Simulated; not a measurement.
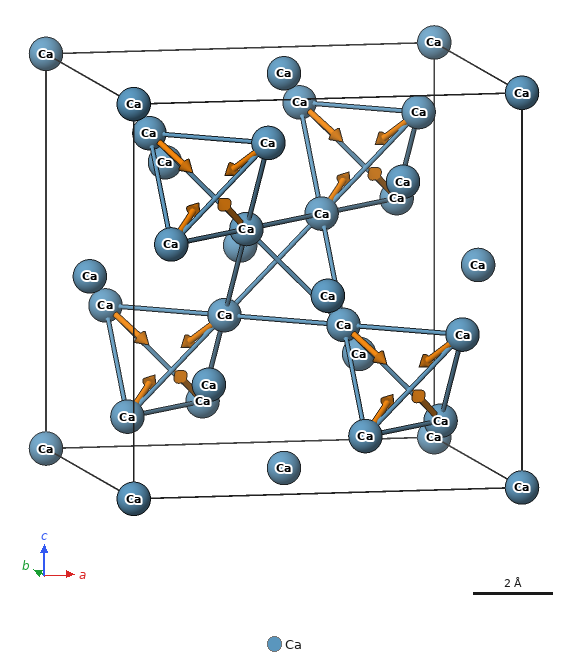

One vibrational mode of crystalline Ca (a generated structure) at the zone centre. Displacements are drawn as orange arrows; their common scale and sign are arbitrary. A ball-and-stick model of the conventional cell (4 times the calculation's cell), seen slightly off an axis. Lengths and directions refer to the drawn axes.

All numbers below come from an electronic-structure code, DFT PBE, scalar-relativistic, plane waves, PAW.

Input
```yaml
crystal:
  lattice:
    - [-3.6067866315, 3.6067866315, 5.1006052486]
    - [3.6067866315, -3.6067866315, 5.1006052486]
    - [3.6067866315, 3.6067866315, -5.1006052486]
  atoms:
    - { symbol: Ca, position: [0.0, 0.0, 0.0] }
    - { symbol: Ca, position: [0.75, 0.25, 0.5] }
    - { symbol: Ca, position: [0.375, 0.625, 0.75] }
    - { symbol: Ca, position: [0.375, 0.125, 0.75] }
    - { symbol: Ca, position: [0.375, 0.625, 0.25] }
    - { symbol: Ca, position: [0.875, 0.625, 0.25] }
basis:
  ecutwfc: 420
kpoints:
  mp_grid: { grid: [8, 8, 8] }
hamiltonian:
  xc: pbe
scf:
  occupations: { method: fermi_dirac, width: 0.15 }
output:
  eigenvalues: true
phonons:
  method: dfpt
  eigenvectors: true
```

Command:
```bash
dft run input.yaml --threads 1 --pin off --max-ram 2560MiB --backend cpu --events-out ev --progress --plain --runs-dir out
```

The frequencies depend somewhat on the k-mesh and the smearing.

Describe the mode and give its frequency.

This is the A₂u mode at 226 cm⁻¹, the highest optical level, silent by symmetry (neither infrared- nor Raman-active). The Ca (8a) atoms stay at rest; atoms of one kind move against one another, with no net shift of their sublattice.

The PBE phonon run behind this took 43 min on one thread of Arm Neoverse V1, with a peak memory of 2.2 GiB. The host was shared with other jobs. The program was a development build.
